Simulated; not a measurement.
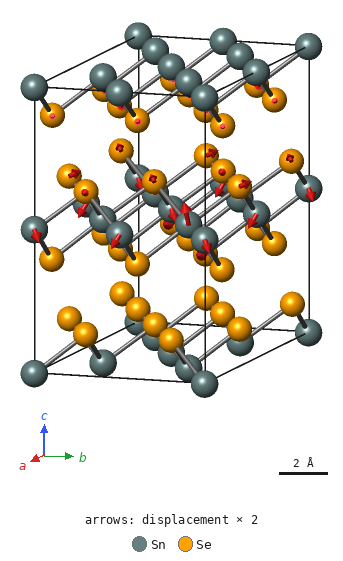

This is a relaxation of solid Sn$_{8}$Se$_{15}$ (a generated structure, set up in P1) (coarse preliminary run). The starting structure is drawn; red arrows show the displacements (the part carried along by the change of the cell is left out), 2 times their true length.

A ball-and-stick model of the larger cell on standard axes (2 times the calculation's cell) (origin shifted), seen slightly off an axis.

Case: 1 of 16 Se atoms taken out at random.

Level of theory: DFT PBEsol, scalar-relativistic, plane waves, PAW.

Input file:
```yaml
crystal:
  lattice:
    - [7.6379680112, 0.0, 0.0]
    - [-3.8189840056, -6.614674331, 0.0]
    - [0.0, 0.0, -12.2941212438]
  atoms:
    - { symbol: Sn, position: [0.000921464, 0.4974277985, 0.4973775734] }
    - { symbol: Sn, position: [0.0058354711, 0.5057687149, 0.0002371687] }
    - { symbol: Sn, position: [0.4967016268, 0.4968640651, 0.4974477463] }
    - { symbol: Sn, position: [0.4990819192, 0.500280962, 0.9995961001] }
    - { symbol: Sn, position: [0.9991341701, 0.9969601826, 0.4971762432] }
    - { symbol: Sn, position: [0.0012539606, 0.9984982208, 0.0006194599] }
    - { symbol: Sn, position: [0.5031499737, 0.0017015528, 0.4970984793] }
    - { symbol: Sn, position: [0.5045186807, 0.0015837848, 0.0017154243] }
    - { symbol: Se, position: [0.8330821379, 0.1674784096, 0.3706728689] }
    - { symbol: Se, position: [0.8349277838, 0.1655533893, 0.8699273832] }
    - { symbol: Se, position: [0.3310935483, 0.1646781204, 0.8716431399] }
    - { symbol: Se, position: [0.8391013013, 0.6726481361, 0.3724874286] }
    - { symbol: Se, position: [0.8269403184, 0.6640934736, 0.8711261597] }
    - { symbol: Se, position: [0.336206194, 0.6689675648, 0.3709374713] }
    - { symbol: Se, position: [0.333126882, 0.6663155186, 0.8688790192] }
    - { symbol: Se, position: [0.1695005084, 0.3395821412, 0.1283279676] }
    - { symbol: Se, position: [0.1631807805, 0.3268114907, 0.6304522258] }
    - { symbol: Se, position: [0.6688689235, 0.3369640668, 0.1279419548] }
    - { symbol: Se, position: [0.6668113264, 0.3346573762, 0.629769387] }
    - { symbol: Se, position: [0.1672137814, 0.825834719, 0.1299417139] }
    - { symbol: Se, position: [0.165958196, 0.8308475647, 0.6306450105] }
    - { symbol: Se, position: [0.6656340322, 0.8330350449, 0.1279480046] }
    - { symbol: Se, position: [0.6694846861, 0.8355183792, 0.6303104386] }
  symmetry: { detect: false }
basis:
  ecutwfc: 420
kpoints:
  mp_grid: { grid: [2, 2, 1], shift: [0.5, 0.5, 0.0] }
hamiltonian:
  xc: pbesol
scf:
  occupations: { method: gaussian, width: 0.1 }
  lower_state_search: "off"
output:
  forces: true
  stress: true
  eigenvalues: true
relax:
  adjacent_minimum: "off"
  f_tol: 0.04
  max_steps: 50
  cell: { stress_tol: 0.3 }
```

Run as
```bash
dft run input.yaml --threads 4 --pin off --max-ram 9216MiB --backend cpu --events-out ev --progress --plain --runs-dir out
```

### What did the optimiser do to the structure, and how much energy did it gain?

Over 15 accepted moves (18 points after the start) the energy falls by 0.466 eV per cell of the calculation. The largest force component goes from 0.77 to 0.011 eV/Å. Pressure: −0.22 GPa at the start and 0.00 GPa at the end. The line search rejected the trial steps at points 14, 16 of the run, counted from 0. At 1 point the geometry stayed and the basis and grid were re-selected for the new cell (energy shift of 1.2 meV per cell of the calculation at most each time). The largest move relative to the cell is that of Sn3, 0.58 Å along [1 0 2]. Largest moves by element: Sn 0.58 Å, Se 0.45 Å. The volume changes by −1.2 %, with a 13.229 → 13.174 Å (−0.4 %), b 7.638 → 7.647 Å (+0.1 %), c 12.294 → 12.203 Å (−0.7 %), β 90.0° → 92.9°, γ 90.0° → 88.6°. Some distances before and after: Sn3–Se17 2.746 → 2.974 Å, Sn3–Se19 2.735 → 2.925 Å, Sn3–Se14 2.695 → 2.868 Å, Sn7–Se19 2.741 → 2.598 Å. Bond angles that change, for instance: Se14–Sn3–Se19 178.0° → 155.9°, Se14–Sn7–Se19 178.5° → 157.5°, Se12–Sn5–Se17 178.6° → 159.2°. The space group stays P1 (No. 1). Cost: 5.6 min on 4 threads of Arm Neoverse V2, on a shared host, peak memory 1.6 GiB.

Limits of the set-up: without a dispersion correction the spacing of layers or molecules that only dispersion holds together is unreliable.
